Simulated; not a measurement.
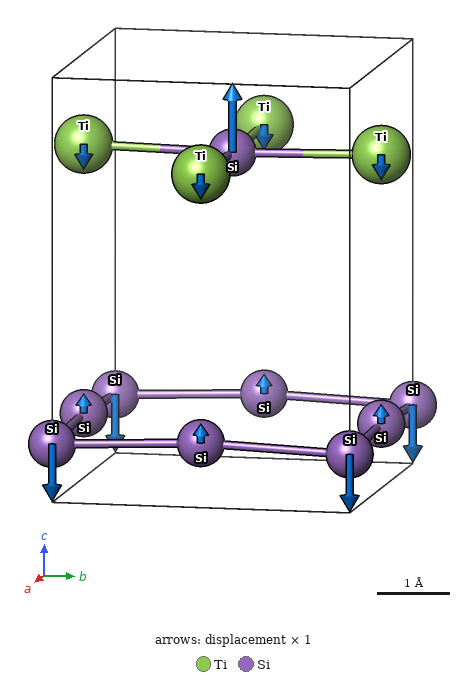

This is a relaxation of crystalline TiSi₂ (a generated structure, set up in P4mm) (coarse preliminary run). The starting structure is drawn; blue arrows show the displacements (the part carried along by the change of the cell is left out), at their true length.

The picture is a ball-and-stick view of the cell of the calculation, seen slightly off an axis.

The calculation used DFT PBE, scalar-relativistic, plane waves, PAW. Settings: plane-wave cutoff 420 eV; k-point mesh 4 × 4 × 4; occupations gaussian; smearing width 0.1 eV; no spin polarisation; cell and atoms relaxed; force threshold 0.04 eV/Å; at most 70 steps.

Q: What did the optimiser do to the structure, and how much energy did it gain?

A: The largest move relative to the cell is that of a Si atom, 1.00 Å along +c. By element the largest moves are Si 1.00 Å, Ti 0.37 Å. The drawn cell changes as follows: a = b 4.244 → 4.560 Å (+7.5 %), c 6.007 → 5.135 Å (−14.5 %); the volume changes by −1.3 %. Some distances before and after: Si–Ti 3.807 → 2.601 Å, Si–Ti 2.122 → 2.638 Å, Si–Si 3.089 → 2.580 Å, Si–Si 2.124 → 2.570 Å. New near contacts form, among them: Si–Ti (3.81 → 2.60 Å). Bond angles that change, for instance: Si–Ti–Si 177.6° → 119.6°, Ti–Si–Ti 177.6° → 119.6°, Si–Si–Si 175.4° → 125.0°. The space group stays P4mm (No. 99). After 8 accepted moves (9 points after the start) the energy has fallen by 1447 meV per atom. Largest force component: 4.3 eV/Å at the start, 0.017 eV/Å at the end. The pressure goes from 36.56 to 0.02 GPa. The SCF was repeated once at an unchanged geometry on a basis and grid sized afresh for the cell, which shifted the energy by 0.5 meV per atom at most.

Limits of the set-up: the k-point mesh may be coarse for a cell with partly filled bands.

Timing: a run of the PBE cell relaxation behind this (6 atoms in its input) took 48 s of wall time on one thread of Arm Neoverse V2, with a peak memory of 0.34 GiB. Launch command: `dft run input.yaml --threads 1 --pin off --max-ram 2560MiB --backend cpu --events-out ev --progress --plain --runs-dir out`. The host was shared, and the program was a development build.
